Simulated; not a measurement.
System: CsPbF₃, space group Pm-3m (No. 221) (cell built by us, not taken from a database).

The given structure:
```
CELL_PARAMETERS angstrom
4.86940 0.00000 0.00000
0.00000 4.86940 0.00000
0.00000 0.00000 4.86940
ATOMIC_POSITIONS crystal
Cs 0.00000 0.00000 0.00000
Pb 0.50000 0.50000 0.50000
F 0.50000 0.50000 0.00000
F 0.50000 0.00000 0.50000
F 0.00000 0.50000 0.50000
```

Method: infrared-active and silent optical phonons at the zone centre of an insulator with atoms at rest in the given cell, intensity summed over the level, zero macroscopic field, imaginary frequencies are negative, field response on a mesh refined by the program; PAW. Level: PBE with D3(BJ), no spin polarisation.

```json
{"setting": "wave cutoff", "value": "420 eV"}
{"setting": "k mesh", "value": "6×6×6"}
{"setting": "occupations", "value": "fixed"}
{"setting": "pressure", "value": "0.1 GPa"}
```

Describe the result: the infrared spectrum of the zone-centre phonons.

Three modes are imaginary, the softest at 27.1i cm⁻¹, so the structure is dynamically unstable. The strongest infrared line is at 164.0 cm⁻¹, and no other reaches 6 % of it.

| frequency (cm⁻¹) | degeneracy | infrared ((D/Å)²/amu) |
| --- | --- | --- |
| −27.1 | 3 | 1.31 |
| 39.5 | 3 | 0 |
| 60.7 | 3 | 0.595 |
| 164.0 | 3 | 41.3 |

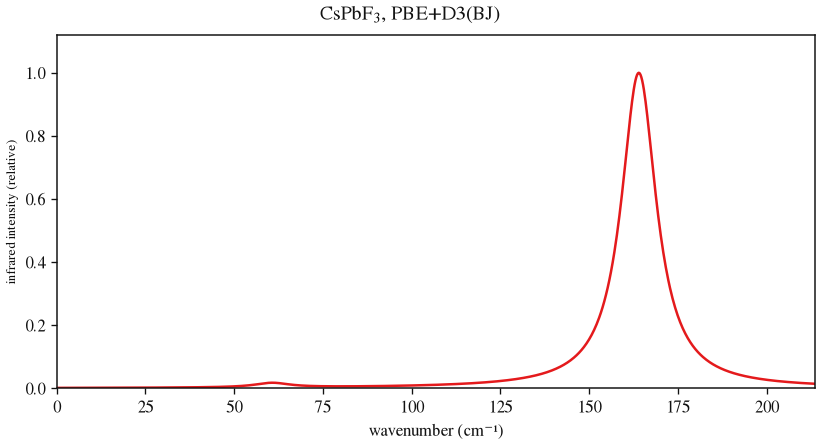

Lines are broadened by Lorentzians of 12 cm⁻¹ full width; the spectrum is scaled to its strongest line. These are zero-field (TO) frequencies; inactive modes don't show. Modes with imaginary frequency are left out of the spectrum.

Time and hardware: the PBE+D3(BJ) phonon run behind this took 82 s (wall time) on 2 threads of Intel Xeon Platinum 8375C (Ice Lake), with a peak memory of 1.4 GiB. Launch command: `dft run input.yaml --threads 2 --pin off --max-ram 5120MiB --backend cpu --events-out ev --progress --plain --runs-dir out`. The host was shared, and the program was a development build.
